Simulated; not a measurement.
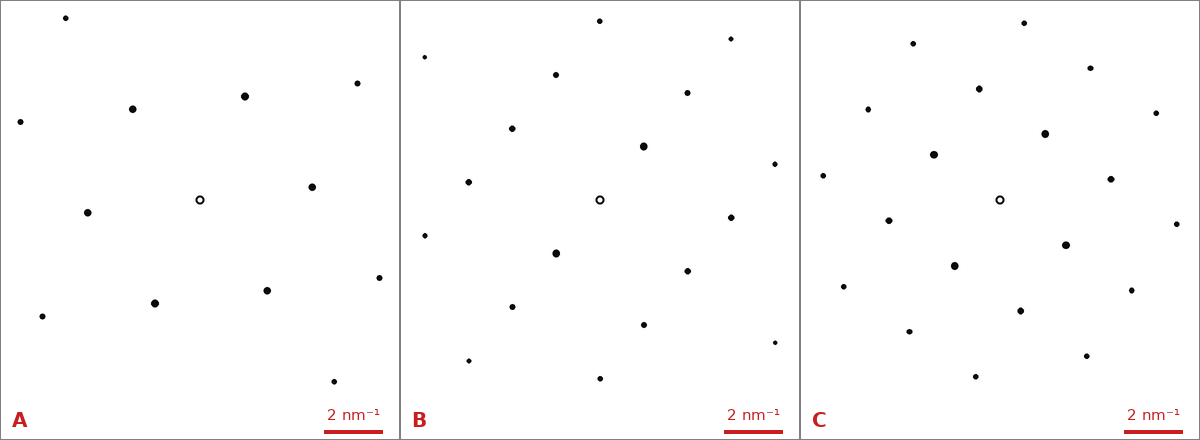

Simulated selected-area electron diffraction patterns (120 kV, kinematic approximation, thin crystal, B = 0.5 Å² for all atoms).

All three come from Rb, space group Fm-3m (No. 225), a = 7.15 Å. Structure: the input geometry of an electronic-structure calculation (not necessarily at equilibrium); the starting structure was generated, so it need not be a known form of this composition.

Q: Assign the zone axes [001], [111], [211] to A, B and C.

A: A is [111]: hexagonal net of -2 2 0 at d = 2.53 Å and -2 0 2 at d = 2.53 Å, at 60.0°. B is [211]: rectangular net of -1 1 1 at d = 4.13 Å and 0 -2 2 at d = 2.53 Å, at 90.0°. C is [001]: square net of 2 0 0 at d = 3.58 Å and 0 2 0 at d = 3.58 Å, at 90.0°.

Run time: the PBE single point behind this took 11 s on 2 threads (processor not recorded). The program was a development build.
